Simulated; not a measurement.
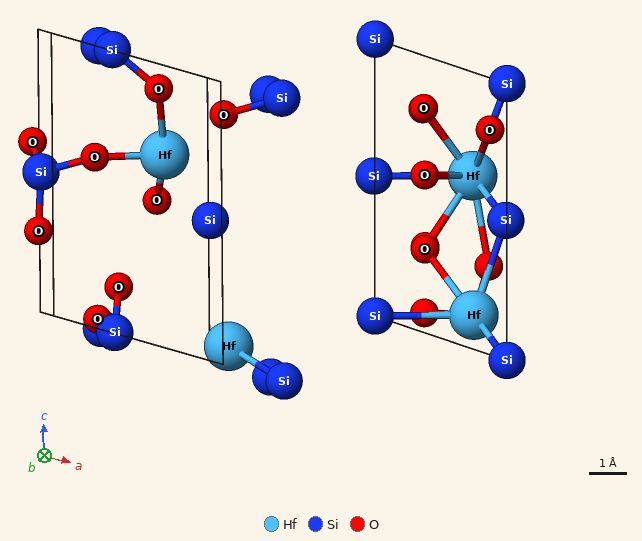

Two geometries of solid HfSiO$_{4}$ (built on the NdInCu4-216 type type), drawn at one scale. One is the start of a relaxation, the other its converged end. Style: ball-and-stick. Shown: the cell of the calculation, reduced to other axes, along the b axis. Lengths and directions refer to the drawn axes.

Computed with DFT, PBEsol, plane waves, PAW. Settings: plane-wave cutoff 420 eV; k-point mesh 6 × 6 × 6; occupations fermi dirac; smearing width 0.05 eV; no spin polarisation; cell and atoms relaxed; force threshold 0.01 eV/Å; at most 120 steps.

**Which geometry has the lower energy?**

The left one is the relaxed one. Case: shaken. The largest move relative to the cell is that of an O atom, 2.24 Å roughly along [−1 −1 0]. Largest moves by element: O 2.24 Å, Si 1.75 Å, Hf 1.67 Å. The volume changes by +51.4 %, with a 4.359 → 5.625 Å (+29.0 %), b 4.387 → 5.321 Å (+21.3 %), c 7.536 → 7.699 Å (+2.2 %), α 90.4° → 88.0°, β 105.9° → 104.5°, γ 119.7° → 125.6°. Among the contacts that change: Hf–O 2.539 → 6.131 Å, Hf–O 2.674 → 5.959 Å, Hf–O 2.628 → 5.771 Å, Hf–O 2.626 → 5.547 Å. New near contacts form: O–Si (2.46 → 1.62 Å), O–Si (2.50 → 1.63 Å), O–Si (2.51 → 1.62 Å), O–Si (2.51 → 1.63 Å). Near contacts open: Hf–O (2.50 → 3.96 Å), Hf–O (2.51 → 3.84 Å), Hf–O (2.52 → 3.37 Å), Hf–O (2.52 → 4.38 Å). Among the angles between lasting bonds that change: Si–Hf–O 61.0° → 102.9°, O–Hf–O 95.4° → 129.1°, Si–Hf–O 100.9° → 133.3°. The space group stays P1 (No. 1). Over 32 accepted moves (36 points after the start) the energy falls by 3261 meV per atom. The largest force component goes from 1.4 to 0.0076 eV/Å. The pressure goes from 3.43 to 0.00 GPa. The SCF was repeated 4 times at an unchanged geometry on a basis and grid sized afresh for the cell, which shifted the energy by 81.2 meV per atom at most.

Timing: the PBEsol relaxation behind this (12 atoms in its input) took 11 min on one NVIDIA H100 GPU, with 2 threads of AMD EPYC 7R13 (Zen 3). The host was shared, and the program was a development build.
